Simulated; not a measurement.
**Run report: Yb, geometry relaxation**

Yb (P6₃/mmc, 4 atoms in the cell), computed with DFT PBE, scalar-relativistic, plane waves, PAW, no spin polarisation.

The structure was made by a generator; it need not be a known phase. Figures and captions count atoms from 1; the log counts them from 0 in places.

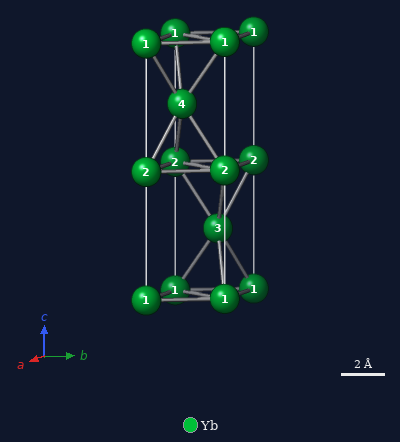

*The input geometry (ball-and-stick view of the cell of the calculation, seen slightly off an axis; atoms are numbered from 1 in the order of the input).*

Near neighbours in the crystal (not all of them lie inside the picture): Yb has 12 Yb at 3.69 to 3.70 Å.

**Input**
```yaml
crystal:
  lattice:
    - [3.6937036499, 0.0, 0.0]
    - [-1.8468518249, 3.1988411949, 0.0]
    - [0.0, 0.0, 12.0724813711]
  atoms:
    - { symbol: Yb, position: [0.0, 0.0, 0.0] }
    - { symbol: Yb, position: [0.0, 0.0, 0.5] }
    - { symbol: Yb, position: [0.3333333333, 0.6666666667, 0.25] }
    - { symbol: Yb, position: [0.6666666667, 0.3333333333, 0.75] }
basis:
  ecutwfc: 600
  ecutrho_ratio: 5
kpoints:
  mp_grid: { grid: [14, 14, 4] }
hamiltonian:
  xc: pbe
scf:
  occupations: { method: gaussian, width: 0.05 }
output:
  forces: true
  stress: true
  eigenvalues: true
relax:
  f_tol: 0.01
  max_steps: 30
  cell: { stress_tol: 0.1 }
```

Machine: 2 threads of an x86-64 CPU, shared host.

**The program's output**
```
Engine: dft, x86_64-unknown-linux-gnu
Pseudopotentials: kind: paw
Pseudopotential: Yb, paw, valence charge 24, recommended cutoff 420 eV (normal), Yb.paw
Functional definition: PBE
  parameter kappa = 0.804
  parameter beta = 0.06672455060314922
  exchange = pbe_x(kappa = kappa, mu = beta*pi^2/3)
  correlation = pbe_c(beta = beta)
Crystal: 4 atoms, lattice volume = 142.643 Å³
Basis set: ecut = 600 eV, 4783 PW (Γ), exchange–correlation on 72×72×216 points (8 copies of the dense FFT grid, shifted against one another)
Bands: 58, of which v1, the nominal top of the filled ones, is band 48 counted from 1 (47 counted from 0)
Symmetry: 24 space group operations
Space group: P63/mmc (ITA 194), of the structure as read, at distance tolerance 5.2e-5 Å
k-points: 72 of 784
Non-local potential: Yb, projectors of the file, l = 0: 3, l = 1: 2, l = 2: 2, l = 3: 3
PAW form: soft (Blöchl's): semilocal exchange-correlation on the pseudo side does not see the compensation charge
PAW one-centre angular grid: Yb, 590 points (default); XC on 64 Gauss nodes
Initial density: superposition of atomic densities (neutral atoms: chi_scale 0, normalization atom), corrected by the library's trained network
Initial wavefunctions: pseudopotential atomic-orbital guess
Functional: x = pbe(κ = 0.804, μ = 0.2195149727645171), c = pbe(β = 0.06672455060314922)
SCF iter   1: F=—  HF=-55180.159509 eV  |F-HF|=—  |Δ(HF+E_count)|=         —  Δρ=1.34e-2  dr2=2.09e-1  ethr=1.77e-3  ⟨swp⟩=5.9  Hψ=14335  notcnv=0
preconditioner: auto → Kerker (q_TF=auto, 2.554 Å⁻¹)  [metal: Δε(μ)=0.008 eV  Ē_g=8.705 eV  σ=0.050 eV  W_gap=0.09  n_scr=50 (ndim 8)  ℏωp=29.2 eV  f_vac=0.000  D(μ)=4.00/eV (n_scr^D=38)]
SCF iter   2: F=—  HF=-55180.118509 eV  |F-HF|=—  |Δ(HF+E_count)|=   4.10e-2  Δρ=3.29e-3  dr2=1.44e-2  ethr=2.17e-4  ⟨swp⟩=2.0  Hψ=8388  notcnv=0  defer=154
SCF iter   3: F=—  HF=-55180.114153 eV  |F-HF|=—  |Δ(HF+E_count)|=   4.36e-3  Δρ=2.29e-3  dr2=8.26e-3  ethr=1.50e-5  ⟨swp⟩=1.3  Hψ=4039  notcnv=0  defer=154
SCF iter   4: F=—  HF=-55180.110121 eV  |F-HF|=—  |Δ(HF+E_count)|=   4.03e-3  Δρ=4.00e-4  dr2=3.86e-4  ethr=8.60e-6  ⟨swp⟩=2.0  Hψ=6777  notcnv=0  defer=154
SCF iter   5: F=—  HF=-55180.110440 eV  |F-HF|=—  |Δ(HF+E_count)|=   3.19e-4  Δρ=2.08e-4  dr2=3.41e-5  ethr=4.02e-7  ⟨swp⟩=2.0  Hψ=6698  notcnv=0  defer=154
SCF iter   6: F=—  HF=-55180.110478 eV  |F-HF|=—  |Δ(HF+E_count)|=   3.82e-5  Δρ=1.44e-4  dr2=2.35e-5  ethr=3.55e-8  ⟨swp⟩=2.0  Hψ=7435  notcnv=0  defer=154
SCF iter   7: F=—  HF=-55180.110473 eV  |F-HF|=—  |Δ(HF+E_count)|=   5.00e-6  Δρ=6.09e-5  dr2=4.50e-6  ethr=2.45e-8  ⟨swp⟩=1.8  Hψ=5742  notcnv=0  defer=154
SCF iter   8: F=—  HF=-55180.110471 eV  |F-HF|=—  |Δ(HF+E_count)|=   2.01e-6  Δρ=6.22e-6  dr2=5.77e-8  ethr=1.04e-10  ⟨swp⟩=10.4  Hψ=24410  notcnv=0
SCF iter   9: F=-55180.110471 eV  HF=-55180.110471 eV  |F-HF|=2.61e-9  |Δ(HF+E_count)|=   4.62e-8  Δρ=1.26e-6  dr2=2.73e-9  ethr=6.01e-11  ⟨swp⟩=5.0  Hψ=16991  notcnv=0
SCF 1 converged in 9 iterations: F = -55180.110471 eV  dr2 = 2.73e-9
  greatest PAW one-centre occupation: 0.997 electrons in one spin orbital (limit 2), on the Yb atom at site 3 (counted from 0), in its partial waves of l = 0
relax step   1: F+E_penalty+E_count = -55180.11047132 eV  Δ(F+E_penalty+E_count) = +0.000e0 eV  max|allowed force component| = 3.469e-18 eV/Å  Δτ_max = 0.0000 Å  P = -0.070 GPa  Ω = 142.643 Å³  (9 SCF iters, dr2 threshold 1.00e-7 eV, accepted)
Initial density: handed on by an earlier stage of this run
Initial wavefunctions: pseudopotential atomic-orbital guess (no wavefunctions were taken with the density)
iter 1 solved again at ethr=8.36e-7 eV; its pass at ethr=3.10e-3 eV (dr2=8.03e-4 eV) is discarded
SCF iter   1: F=—  HF=-55180.110420 eV  |F-HF|=—  |Δ(HF+E_count)|=         —  Δρ=7.03e-6  dr2=4.73e-8  ethr=8.36e-7  ⟨swp⟩=3.5  Hψ=26018  notcnv=0
eigensolver tolerance schedule: the retry pair's looser diagonalisation over-reported the residual by 16984.31 of it (diagonalisation noise at an unbounded share of the residual, at the tolerance the schedule requests for it); recorded, not acted on — ethr = c·dr2/N_el stays at c = 1.0e-1
preconditioner: auto → Kerker (q_TF=auto, 2.554 Å⁻¹)  [metal: Δε(μ)=0.011 eV  Ē_g=8.619 eV  σ=0.050 eV  W_gap=0.12  n_scr=50 (ndim 8)  ℏωp=29.2 eV  f_vac=0.000  D(μ)=4.51/eV (n_scr^D=38)]
SCF iter   2: F=—  HF=-55180.110471 eV  |F-HF|=—  |Δ(HF+E_count)|=   5.14e-5  Δρ=6.29e-6  dr2=4.72e-8  ethr=4.92e-11  ⟨swp⟩=3.9  Hψ=13153  notcnv=0
SCF iter   3: F=—  HF=-55180.110471 eV  |F-HF|=—  |Δ(HF+E_count)|=   4.75e-9  Δρ=3.65e-6  dr2=1.59e-8  ethr=4.92e-11  ⟨swp⟩=1.0  Hψ=4176  notcnv=0
SCF iter   4: F=—  HF=-55180.110471 eV  |F-HF|=—  |Δ(HF+E_count)|=   2.42e-9  Δρ=4.31e-6  dr2=2.38e-8  ethr=1.65e-11  ⟨swp⟩=2.0  Hψ=7635  notcnv=0
SCF iter   5: F=—  HF=-55180.110471 eV  |F-HF|=—  |Δ(HF+E_count)|=   5.69e-9  Δρ=6.25e-6  dr2=4.82e-8  ethr=1.65e-11  ⟨swp⟩=2.0  Hψ=6167  notcnv=0  recentre
SCF iter   6: F=—  HF=-55180.110471 eV  |F-HF|=—  |Δ(HF+E_count)|=   7.28e-9  Δρ=1.10e-6  dr2=1.63e-9  ethr=1.65e-11  ⟨swp⟩=2.0  Hψ=6221  notcnv=0
SCF iter   7: F=—  HF=-55180.110471 eV  |F-HF|=—  |Δ(HF+E_count)|=  7.28e-11  Δρ=5.17e-7  dr2=3.33e-10  ethr=1.70e-12  ⟨swp⟩=2.0  Hψ=4490  notcnv=0
SCF iter   8: F=—  HF=-55180.110471 eV  |F-HF|=—  |Δ(HF+E_count)|=  1.02e-10  Δρ=2.10e-7  dr2=4.75e-11  ethr=1.00e-12  ⟨swp⟩=5.0  Hψ=16415  notcnv=0
SCF iter   9: F=-55180.110471 eV  HF=-55180.110471 eV  |F-HF|=0.00e0  |Δ(HF+E_count)|=  3.64e-11  Δρ=5.74e-8  dr2=3.51e-12  ethr=1.00e-12  ⟨swp⟩=4.6  Hψ=15240  notcnv=0
SCF 2 converged in 9 iterations: F = -55180.110471 eV  dr2 = 3.51e-12
relax step   2: F+E_penalty+E_count = -55180.11047132 eV  Δ(F+E_penalty+E_count) = -2.794e-9 eV  max|allowed force component| = 1.156e-18 eV/Å  Δτ_max = 0.0000 Å  P = -0.069 GPa  Ω = 142.643 Å³  stress off target by 7.05e-2 GPa  SCF on the basis re-selected at this cell (its energy is not comparable with the rows above)  (9 SCF iters)
```

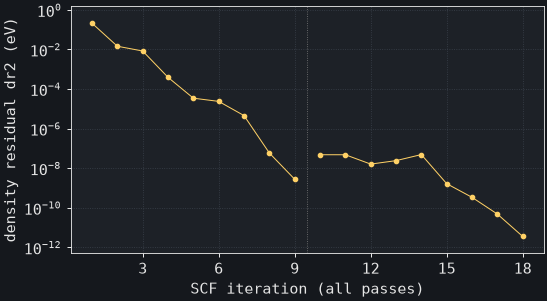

*Convergence of the self-consistent field: density residual dr2 against the SCF iteration. The dotted lines part the SCF passes of the relaxation: geometry steps, rejected trials and re-solves on a re-selected basis.*

The passes take 9 and 9 iterations.

```
basis re-selected at this cell: Δ(F+E_penalty+E_count) = -2.794e-9 eV, ΔP = +0.000 GPa vs the last step (what re-selecting the basis moved, of the pressure what is left beyond the Pulay correction that the steps carried, after the strain that the cell walked since its last selection, with what the two solves' SCF thresholds leave and, on support functions, any second-order correction that the steps lacked; it is no measure of the basis error at this ecutwfc). This SCF's stress stands 7.05e-2 GPa from its target on what of the cell is left free (relax.cell.stress_tol is 1.00e-1 GPa) and its largest allowed force component is 1.16e-18 eV/Å (relax.f_tol is 1.00e-2 eV/Å): within both
SCF converged after 9 iterations
Free energy (F): -55180.110471 eV
Harris-Foulkes:  -55180.110471 eV  (|F-HF|=0.00e0)
Internal energy: -55180.104830 eV  (E = F + TS)
E sigma→0 (E₀):  -55180.107650 eV
Entropy (-TS):   -0.005642 eV (-1.410 meV/atom)
Fermi energy:    10.759749 eV
--- Per-component energies (eV) ---
  E_band       = 8.432982
  E_kinetic    = 1414.979286
  E_local      = -25086.113945  (includes V_loc(G=0)·N_el)
  E_nonlocal   = 2204.972419
  E_hartree    = 10911.811062
  E_xc         = -651.347053
  E_vxc        = -810.856450  (∫ρ·V_xc dr)
  E_paw        = -29418.533658  (= ΣΔE_a)
  E_vpaw       = 461.829902  (= ΣTr[D̂ρ^β])
  E_aug_tail   = 0.000001  (compensation charges beyond the density's cutoff)
  E_ewald      = -14555.872942
  E_smearing   = -0.005642  (= −TS)
  E_closure    = 0.000000  (closes the sum)
  Σ components = -55180.110471   (vs F -55180.110471, Δ=0.00e0)
--- Forces (eV/Å), atoms counted from 1 ---
  atom   1  Yb    -0.00000000    -0.00000000     0.00000000
  atom   2  Yb    -0.00000000     0.00000000     0.00000000
  atom   3  Yb     0.00000000    -0.00000000     0.00000000
  atom   4  Yb     0.00000000     0.00000000     0.00000000
  max |Σ_I F_I| component: 1.16e-18 eV/Å
--- Stress (GPa, compression-positive) ---
       -0.070455       0.000000       0.000000
        0.000000      -0.070455       0.000000
        0.000000       0.000000      -0.067379
  P = ⅓ Tr σ = -0.0694 GPa (-0.694 kbar)
--- Band table (eV; the first three rows and the last of 72) ---
  k-point 0: bands = ["-40.8509", "-40.8447", "-40.8390", "-40.8328", "-13.4185", "-13.2476", "-13.2460", "-13.1134", "-13.1134", "-13.0923", "-13.0923", "-13.0866", "-13.0866", "-13.0676", "-13.0654", "-13.0654", "5.5622", "6.9089", "6.9103", "8.8899", "10.2675", "10.2749", "10.3001", "10.3015", "10.3143", "10.3212", "10.3485", "10.3530", "10.3530", "10.3548", "10.3548", "10.3590", "10.3807", "10.3807", "10.3862", "10.3862", "10.4026", "10.4026", "10.4071", "10.4071", "10.4458", "10.4458", "10.4501", "10.4503", "10.4522", "10.4522", "10.4675", "10.4677", "11.1371", "12.2973", "12.3158", "13.4465", "13.4465", "13.5420", "13.5420", "13.6153", "13.8810", "13.8810"]
  k-point 1: bands = ["-40.8503", "-40.8462", "-40.8375", "-40.8334", "-13.4056", "-13.3133", "-13.1791", "-13.1116", "-13.1116", "-13.0990", "-13.0990", "-13.0815", "-13.0799", "-13.0799", "-13.0672", "-13.0672", "5.6541", "6.3530", "7.5434", "8.6839", "10.2692", "10.2770", "10.2881", "10.2936", "10.3224", "10.3357", "10.3456", "10.3556", "10.3556", "10.3569", "10.3571", "10.3571", "10.3742", "10.3742", "10.3760", "10.3760", "10.4144", "10.4144", "10.4149", "10.4149", "10.4424", "10.4424", "10.4477", "10.4477", "10.4501", "10.4502", "10.4676", "10.4677", "11.2465", "11.8825", "12.7574", "13.4841", "13.4841", "13.4964", "13.5717", "13.5717", "13.8297", "13.8297"]
  k-point 2: bands = ["-40.8486", "-40.8486", "-40.8351", "-40.8351", "-13.3689", "-13.3689", "-13.1209", "-13.1209", "-13.1065", "-13.1065", "-13.1065", "-13.1065", "-13.0723", "-13.0723", "-13.0723", "-13.0723", "5.9238", "5.9238", "8.1761", "8.1761", "10.2744", "10.2744", "10.2854", "10.2854", "10.3346", "10.3346", "10.3504", "10.3504", "10.3616", "10.3616", "10.3616", "10.3616", "10.3661", "10.3661", "10.3661", "10.3661", "10.4249", "10.4249", "10.4249", "10.4249", "10.4384", "10.4384", "10.4384", "10.4384", "10.4502", "10.4502", "10.4676", "10.4676", "11.5181", "11.5181", "13.1809", "13.1809", "13.5675", "13.5675", "13.5675", "13.5675", "13.8237", "13.8237"]
  k-point 71: bands = ["-40.8318", "-40.8318", "-40.8261", "-40.8261", "-13.3418", "-13.3418", "-13.3241", "-13.3241", "-13.2738", "-13.2738", "-13.2510", "-13.2510", "-13.1661", "-13.1661", "-13.1491", "-13.1491", "10.0686", "10.0686", "10.2051", "10.2051", "10.2816", "10.2816", "10.3144", "10.3144", "10.3463", "10.3463", "10.3550", "10.3550", "10.3573", "10.3573", "10.3664", "10.3664", "10.3716", "10.3716", "10.3744", "10.3744", "10.3917", "10.3917", "10.3979", "10.3979", "10.4253", "10.4253", "10.4416", "10.4416", "10.5273", "10.5273", "10.6280", "10.6280", "10.8867", "10.8867", "11.0461", "11.0461", "11.8869", "11.8869", "12.0668", "12.0668", "14.0495", "14.0495"]
--- Relaxed structure (1 steps of the walk, 1 accepted, 1 SCFs on fresh bases) ---
  F+E_penalty+E_count = -55180.11047132 eV   max|allowed force component| = 1.156e-18 eV/Å   (the final SCF, on the basis selected at the relaxed cell)
  cell:  # Å, volume = 142.6433 Å³
    - [3.693703649920379, -2.8867509327076212e-11, 0.0]
    - [-1.8468518249351895, 3.198841194896785, 0.0]
    - [0.0, 0.0, 12.0724813711]
  atoms:
    - { symbol: Yb, position: [0.0, 0.0, 0.0] }
    - { symbol: Yb, position: [0.0, 0.0, 0.49999999999999994] }
    - { symbol: Yb, position: [0.33333333333333326, 0.6666666666666667, 0.24999999999999997] }
    - { symbol: Yb, position: [0.6666666666666667, 0.33333333333333326, 0.75] }
```

**Summary**

- outcome: converged
- space group (tolerance 0.01 Å): P6₃/mmc (194)
- electrons treated: 96
- free energy: −55180.1105 eV
- Fermi energy: 10.760 eV
- pressure: −0.07 GPa
- final volume: 142.64 Å³
- largest force (length of the vector) at the end: under 0.001 eV/Å
- final cell: a = 3.694 Å, b = 3.694 Å, c = 12.072 Å, α = 90.00°, β = 90.00°, γ = 120.00°
- wall time: 25 s (CPU time 48 s)
- peak memory: 1.1 GiB
